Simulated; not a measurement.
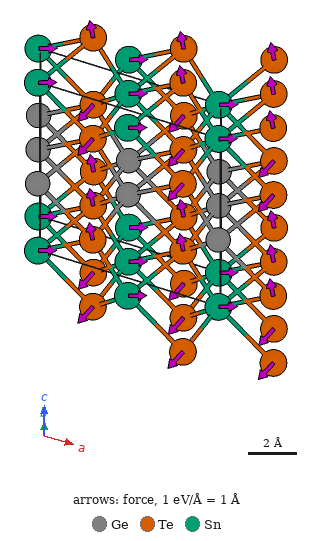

Starting geometry of solid SnGeTe₂ (built on the rhombohedral host type) with the computed forces as purple arrows. A ball-and-stick model of the conventional cell (2 times the calculation's cell), seen from a free direction. Lengths and directions refer to the drawn axes.

Theory: DFT, PBE, plane waves, PAW.

Input
```yaml
crystal:
  lattice:
    - [3.97300188, -2.14875982, 0.0]
    - [3.97300188, 2.14875982, 0.0]
    - [-2.32427212, 0.0, 7.07133539]
  atoms:
    - { symbol: Ge, position: [0.51166521, 0.51166521, 0.5038884] }
    - { symbol: Te, position: [0.20683478, 0.20683478, 0.7356116] }
    - { symbol: Sn, position: [0.01166521, 0.01166521, 0.0038884] }
    - { symbol: Te, position: [0.70683478, 0.70683478, 0.23561159] }
kpoints:
  mp_grid: { grid: [6, 6, 4] }
hamiltonian:
  xc: pbe
scf:
  occupations: { method: fermi_dirac, width: 0.02 }
relax:
  f_tol: 0.005
  cell: {}
output:
  write_density: true
  write_potential: true
  elf: true
  volumetric_format: npy
```

Run as
```bash
dft run input.yaml --threads 2 --pin off --max-ram 29491MiB --backend cpu --events-out ev --progress --plain --runs-dir out
```

**Is this structure relaxed? If not, where do the atoms go?**

It isn't relaxed: the largest force vector, on Te4, is 1.01 eV/Å. The atoms end up moving mostly along the starting forces (cosine between the two patterns 0.98). The atom that moves furthest relative to the cell is Te4 (0.14 Å along [−2 0 −3]). Largest moves by element: Te 0.14 Å, Sn 0.09 Å, Ge 0.02 Å. Cell: a 7.946 → 7.837 Å (−1.4 %), b 4.298 → 4.364 Å (+1.6 %), c 7.444 → 7.598 Å (+2.1 %), β 108.2° → 108.5°. Volume +2.0 %. Among the contacts that change: Te2–Sn3 2.886 → 3.080 Å, Sn3–Te4 2.886 → 3.044 Å, Ge1–Te2 3.384 → 3.283 Å, Sn3–Te4 (another image) 3.384 → 3.333 Å. Among the angles between lasting bonds that change: Te2–Sn3–Te4 78.8° → 85.8°, Ge1–Te4–Sn3 167.9° → 174.1°, Te2–Sn3–Te4 167.9° → 172.6°. The space group stays Cm (No. 8). Over 6 accepted moves (8 points after the start) the energy falls by 40.1 meV per atom. The largest force component goes from 0.94 to 0.0016 eV/Å. Pressure: 2.37 GPa at the start and 0.00 GPa at the end. The line search rejected the trial step at point 4 of the run, counted from 0. At 1 point the geometry stayed and the basis and grid were re-selected for the new cell (energy shift of 0.1 meV per atom at most each time). The run took 69 s on 2 threads of AMD EPYC 7R13 Processor (Zen 3), on a shared host, peak memory 0.53 GiB.
